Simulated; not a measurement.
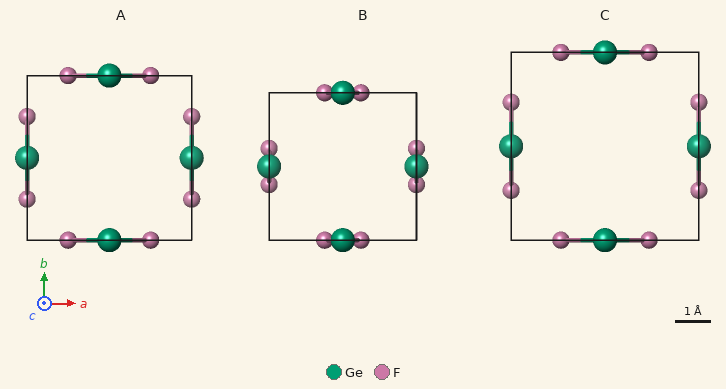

3 geometries from one relaxation of a crystal of GeF2 (a generated structure, set up in P4_2mc) (coarse preliminary run), in shuffled order. Style: ball-and-stick. Shown: the cell of the calculation, along the c axis.

The calculation used DFT PBE, scalar-relativistic, plane waves, PAW. Set-up: plane-wave cutoff 420 eV; k-point mesh 4 × 4 × 4; occupations gaussian; smearing width 0.1 eV; no spin polarisation; cell and atoms relaxed; force threshold 0.04 eV/Å; at most 70 steps.

Put them in the order of the run, from the start to the converged end.

Answer. B, A, C. They are steps 0, 6, 18, at +9130 meV per atom, +125 meV per atom relative to the last. After 14 accepted moves (18 points after the start) the energy has fallen by 9130 meV per atom. Largest force component: 52 eV/Å at the start, 0.013 eV/Å at the end. The pressure goes from 131.72 to 0.19 GPa. The SCF was repeated 4 times at an unchanged geometry on a basis and grid sized afresh for the cell, which shifted the energy by 54.5 meV per atom at most. The largest moves relative to the cell, 0.61 Å, are those of F atoms. By element the largest moves are F 0.61 Å, Ge 0.05 Å. The volume changes by +60.3 %, with a = b 4.299 → 5.477 Å (+27.4 %), c 5.480 → 5.412 Å (−1.2 %). Near-neighbour distances that change, for instance: F–F 1.056 → 2.570 Å, F–Ge 1.441 → 1.789 Å. Bonds break, among them: F–F (1.06 → 2.57 Å). The space group stays P4_2mc (No. 105).

Limits of the set-up: layers or molecules are held without a dispersion correction, so any spacing between them is unreliable.

A run of the PBE cell relaxation behind this (6 atoms in its input) took 2.2 min of wall time on one thread of Intel Xeon Platinum 8259CL (Skylake/Cascade Lake), with a peak memory of 0.46 GiB. The command was `dft run input.yaml --threads 1 --pin off --max-ram 2560MiB --backend cpu --events-out ev --progress --plain --runs-dir out`. The host was shared, and the program was a development build.
